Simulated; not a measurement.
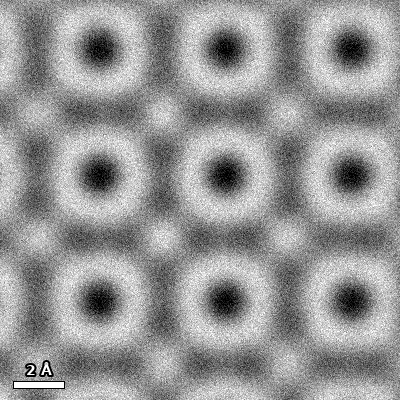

Phase-contrast TEM-like image of Pt (Pm-3n, No. 223) along [001]. Simulated in the weak-phase-object approximation with neutral-atom potentials: 300 kV, Cs = 1.20 mm, defocus −583 Å (negative is underfocus), defocus spread 40 Å, aperture 0.49 1/Å. Shot noise was added. Structure used: coordinates from a relaxation with the program, DFT, revPBE, plane waves (420 eV) with PAW, scalar-relativistic; the starting structure was generated, so it need not be a known form of this composition.

Q: Do the atom columns appear dark or bright, and why?

A: Dark. With positive Cs and underfocus sin χ is negative over the pass band, so the strongest columns (Pt) come out darker than the background.

Q: What point resolution do these settings give, and which lattice spacings pass?

A: About 2.0 Å (0.66 |Cs|^(1/4) λ^(3/4) with λ = 0.0197 Å). The spacings that carry visible contrast are {200} at 2.54 Å, {210} at 2.28 Å. Columns 1.27 Å apart are closer than that and merge.

Cost: the revPBE relaxation behind this (8 atoms in its input) needed 8.9 s of wall time on 4 threads of Arm Neoverse V1, with a peak memory of 0.56 GiB. The host was shared, so the time is rough. The program was a development build.
